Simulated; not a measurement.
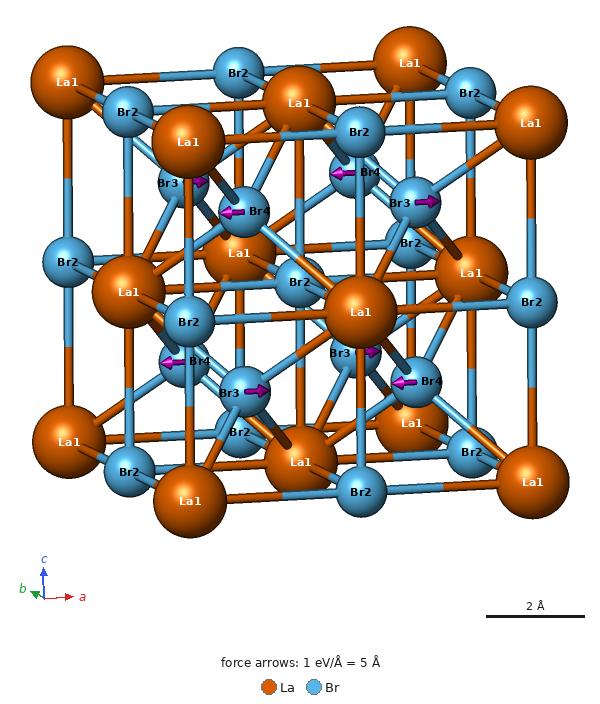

A changed version of a crystal of LaBr3 (built on the BiF3 type), with the computed forces as purple arrows. Besides, the cell is strained by +1.5 % along [0 1 1], −1.5 % along [0 1 −1], none along the third axis (volume 0.0 %). A ball-and-stick model of the conventional cell (4 times the calculation's cell), seen slightly off an axis. Lengths and directions refer to the drawn axes.

Computed with DFT PBEsol, scalar-relativistic, plane waves, PAW. Settings: plane-wave cutoff 420 eV; k-point mesh 8 × 8 × 8; occupations gaussian; smearing width 0.05 eV; no spin polarisation.

Question: Where do the forces point?

Answer: The atoms keep their fractional coordinates. No relaxation follows. Energy change: +3.0 meV per atom. The pressure goes from 0.0 to 0.1 GPa. The principal stresses (compression positive) are 1.3 GPa along [0 1 −1], 0.1 GPa along a, −1.2 GPa along [0 1 1]. The largest forces, 0.11 eV/Å, act on Br3 and Br4; on Br3 it points along +a. Near-neighbour distances before and after: Br–La 3.217 → 3.184 to 3.249 Å. The space group (tolerance 0.01 Å) goes from Fm-3m (No. 225) to Immm (No. 71).

Wall times with 4 atoms in the input: PBEsol single point, 2 s; PBEsol elastic-constant run, 17 s. They ran on 4 threads (processor not recorded). The times give a sense of scale, and aren't a controlled comparison. The program was a development build.
